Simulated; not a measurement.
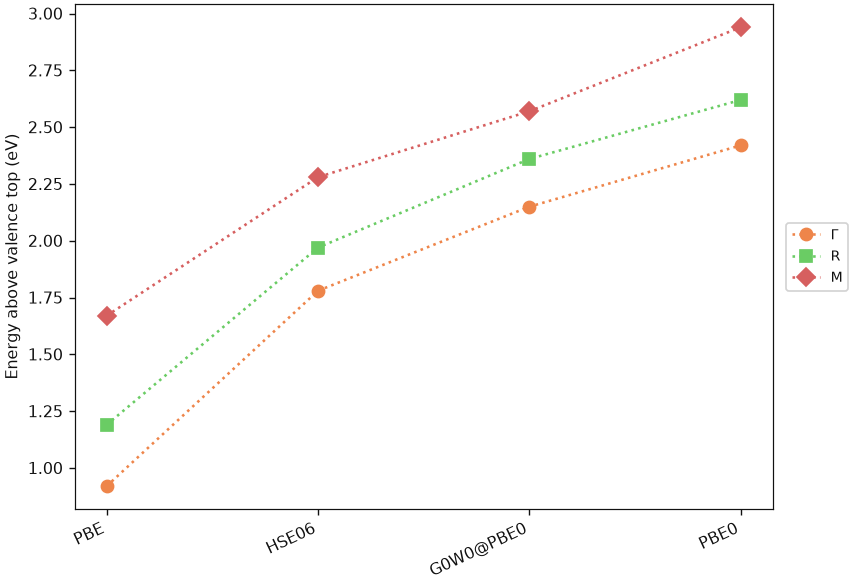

Lowest conduction level at each named k point, counted from the valence-band top at Γ, by several methods on one cell of InGaP₂ (ordered alloy on zincblende lattice), space group P-4m2, 4 atoms in the cell, relaxed with r2SCAN; a = 4.004 Å, c = 5.713 Å (tetragonal axes). All runs are without spin-orbit coupling and carry no moments.

```csv
method,program,Γ (eV),R (eV),M (eV)
PBE,unnamed code,0.92,1.19,1.67
HSE06,unnamed code,1.78,1.97,2.28
G0W0@PBE0,unnamed code,2.15,2.36,2.57
PBE0,unnamed code,2.42,2.62,2.94
```

Estimate the G0W0@PBE values. It was run as: PBE, built-in PAW set, 4×4×4 k mesh, 420 eV cutoff, fixed occupations, G0W0 with empty bands 207, screening cutoff 100 eV and frequency treatment contour deformation.

It starts from PBE, whose row gives 0.92 eV at Γ. G0W0@PBE gives 1.58 eV at Γ, 1.77 eV at R and 1.98 eV at M, which is +0.66 eV from PBE at Γ.

Does G0W0@PBE shift these levels rigidly from PBE?

The shifts are +0.66 eV at Γ, +0.58 eV at R and +0.31 eV at M: a spread of 0.35 eV on a mean of 0.52 eV, so one shift doesn't describe them.

How do the methods rank at Γ?

From low to high: PBE 0.92, G0W0@PBE 1.58, HSE06 1.78, G0W0@PBE0 2.15, PBE0 2.42 eV.

Settings. PBE: built-in PAW set, 6×6×4 k mesh, 420 eV cutoff, Fermi-Dirac smearing of 0.02 eV. HSE06: built-in PAW set, 4×4×4 k mesh, 420 eV cutoff, fixed occupations. G0W0@PBE0: PBE0, built-in PAW set, 4×4×4 k mesh, 420 eV cutoff, fixed occupations, G0W0 with empty bands 502, screening cutoff 180 eV and frequency treatment contour deformation. PBE0: built-in PAW set, 4×4×4 k mesh, 420 eV cutoff, fixed occupations.

These are five of the 8 methods that were run on this cell. Spin-orbit coupling is left out, which matters for In. The cell was built by a generator and needn't be a form met in nature. HSE06, G0W0@PBE0 and PBE0: the PAW data sets were made with another functional. G0W0@PBE and G0W0@PBE0: the filled d shell of Ga and In makes GW gaps converge slowly, so they lie under their value at the basis limit. G0W0@PBE and G0W0@PBE0: the k mesh is thin for GW. HSE06 and PBE0: the k mesh is thin for exact exchange. LDA, GGA and most meta-GGA functionals understate gaps. G0W0@PBE: the GW screening of so narrow a gap isn't settled on this k mesh. The GW runs differ in bands or cutoffs. The GW values are at finite bands, cutoffs and mesh, short of the basis limit.

Cost: 5 timed runs behind this (inputs of 4 atoms) needed 8 to 86 s of wall time each (median 44 s), on 2 threads of AMD EPYC 7R13 (Zen 3) or Arm Neoverse V1, plus one NVIDIA H100 GPU for 2 of the runs. Among them: PBE band structure, 8 s on 2 threads; PBE0 single point, 85 s on 2 threads; HSE06 single point, 86 s on 2 threads. Launch command of the longest: `dft run input.yaml --threads 2 --pin off --max-ram 2211MiB --backend cpu --events-out ev --progress --plain --runs-dir out`. This isn't a like-for-like benchmark. The hosts were shared with other jobs. The program was a development build.
